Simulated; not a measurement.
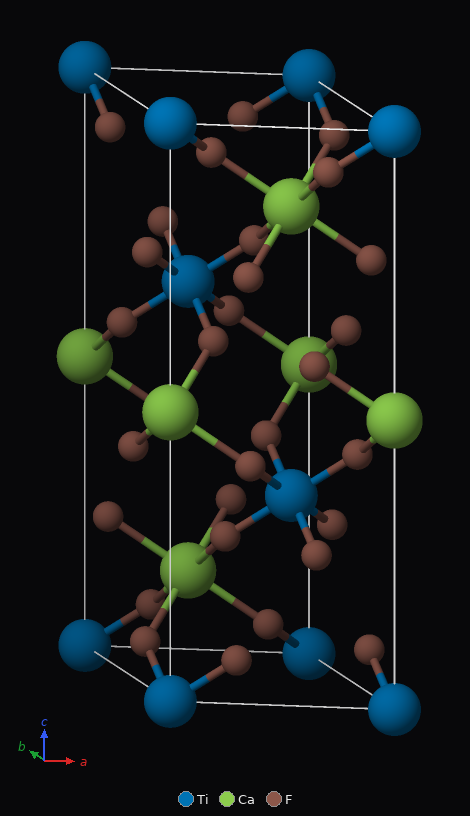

The crystal in a ball-and-stick representation, seen slightly off an axis. The conventional unit cell is drawn as a box. Cell: a = 5.44 Å, b = 5.44 Å, c = 14.42 Å, α = 90.00°, β = 90.00°, γ = 120.00°.

About the cell: it is a generated cell, made by putting these elements into a known structure type (the compound may or may not exist in this form), and it is unrelaxed. A calculation with the program used it as input.

Give a description of the structure.

Answer. The stoichiometry is CaTiF6. The lattice is rhombohedral (trigonal R) and the space group R-3 (No. 148). With Z = 3, the cell contains 3 Ca, 3 Ti, 18 F. Ti sits among six F in an octahedral arrangement at about 1.9 Å. Ca is coordinated by six F in an octahedral arrangement at about 2.3 Å. The F atoms are each bonded to one Ti and one Ca in a bent arrangement (about 1.9 Å to Ti, 2.3 Å to Ca). With all bonds counted the structure is a three-dimensional framework. Leaving out the bonds to Ca, what remains is separate TiF6 groups.

Method used: DFT, PAW plane waves, PBE. It ran with a plane-wave cutoff of 420 eV, k-points about 0.23 Å⁻¹ apart, Gaussian smearing of 0.065 eV, no spin polarisation.

Is it conducting or gapped at this level?

Answer. An insulator at this level, with a gap of 4.44 eV on the k-mesh.

What net charge does each kind of atom have (Bader)?

Answer. Ca +1.71 e; Ti +2.46 e; F -0.70 e.

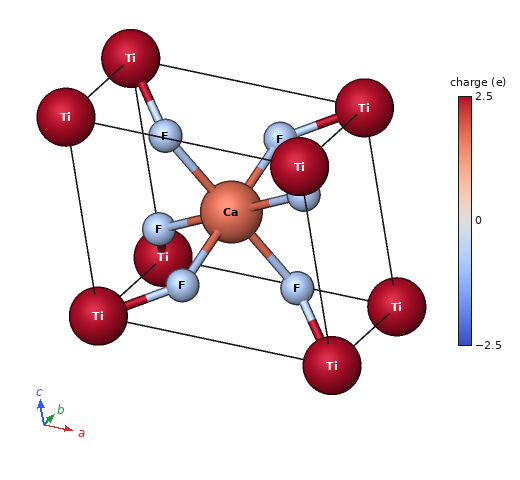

The atoms coloured by those charges. The run's cell of 8 atoms is drawn, so axes and origin can differ from the first picture.

Is the structure in equilibrium?

Answer. No. The largest force is 0.85 eV/Å, on F. The pressure is -5.2 GPa, so the cell would contract.

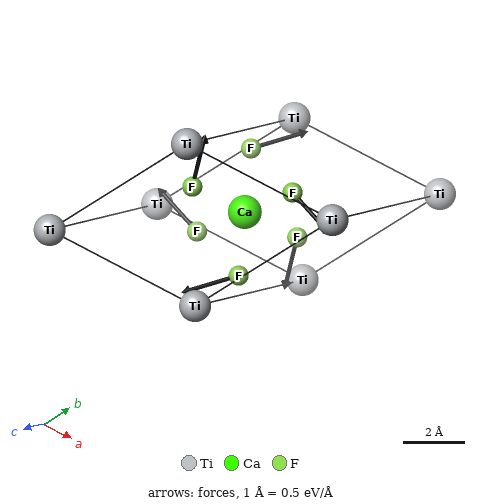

The forces as arrows. The run's cell of 8 atoms is drawn, so axes and origin can differ from the first picture.

The run behind this (8 atoms in its input) took 83 s of wall time on one thread (processor not recorded). The program was a development build.
